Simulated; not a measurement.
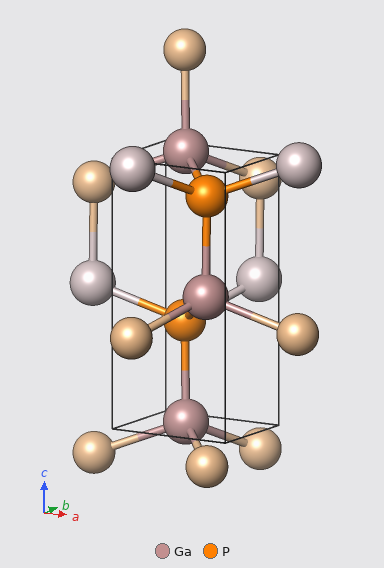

An orthographic ball-and-stick view of the structure, slightly off an axis. Atoms at the boundary of the unit cell (the box) are drawn once for each face, edge or corner they touch. The bonded neighbours beyond the faces are included, in fainter colours.

GaP, a = 3.84 Å, b = 3.75 Å, c = 6.34 Å, α = 90.00°, β = 90.00°, γ = 117.49°.

Electronic-structure method: unnamed code, DFT, HSE06, plane waves, PAW. Parameters: a 420 eV plane-wave basis, k-points on a 6×6×4 grid, no spin polarisation.

Does it come out as a metal, or with a gap?

Answer. A semiconductor at this level, with a gap of 1.60 eV, indirect; the smallest direct gap is 1.90 eV.

Would the cell expand or shrink if it could?

Answer. The computed pressure is 0.7 GPa (compressed: it would expand). The stress isn't hydrostatic: its largest component is 3.4 GPa in size.

The cell started as a structure type filled with these elements by a generator (whether the compound takes this form wasn't checked). The cell was then strained or its atoms displaced on purpose. It went into a calculation with the program.

Run time: the HSE06 single point behind this (4 atoms in its input) needed 2.2 min on 4 threads (processor not recorded). Command: `dft run input.yaml --threads 4 --pin off --max-ram 3686MiB --backend cpu --events-out ev --progress --plain --runs-dir out`. The program was a development build.
